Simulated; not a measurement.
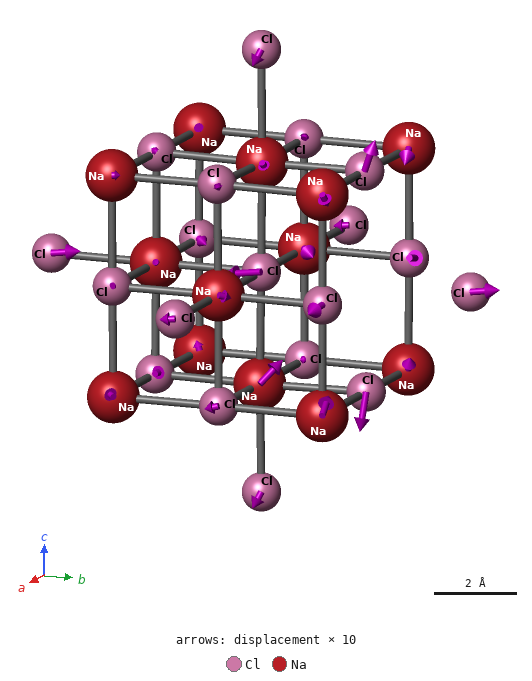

This is a relaxation of a defect cell of composition Cl32Na31. The starting structure is drawn; purple arrows show the displacements, magnified 10 times.

Style: ball-and-stick. Shown: the atoms within 5.8 Å of the atom that moves most (axes of the cell of the calculation), slightly off an axis.

These are results of an electronic-structure code, DFT, PBEsol, PAW, plane waves, not measurements. (plane-wave cutoff 420 eV; k-point mesh 1 × 1 × 1; mesh shifted by (0.25, 0.25, 0.25); collinear spin; atoms relaxed in a fixed cell; force threshold 0.03 eV/Å; at most 80 steps)

Q: Describe the change and its energy.

A: Over 2 geometry steps the energy falls by 0.153 eV per cell of the calculation. The largest force component goes from 0.19 to 0.0054 eV/Å. The atom that moves furthest is a Cl atom (0.10 Å roughly along −b). Largest moves by element: Cl 0.10 Å, Na 0.09 Å. The lattice vectors keep their values. Some distances before and after: Cl–Na 2.814 → 2.711 Å, Cl–Na 2.865 → 2.765 Å, Cl–Na 2.742 → 2.838 Å, Cl–Na 2.787 → 2.711 Å. Bond angles that change, for instance: Cl–Na–Cl 88.9° → 95.0°, Cl–Na–Cl 89.6° → 95.1°, Na–Cl–Na 179.8° → 174.6°. The run took 3.9 s on 1 × NVIDIA GB200 with 8 threads of Arm Neoverse-V2, peak memory 2 GiB.
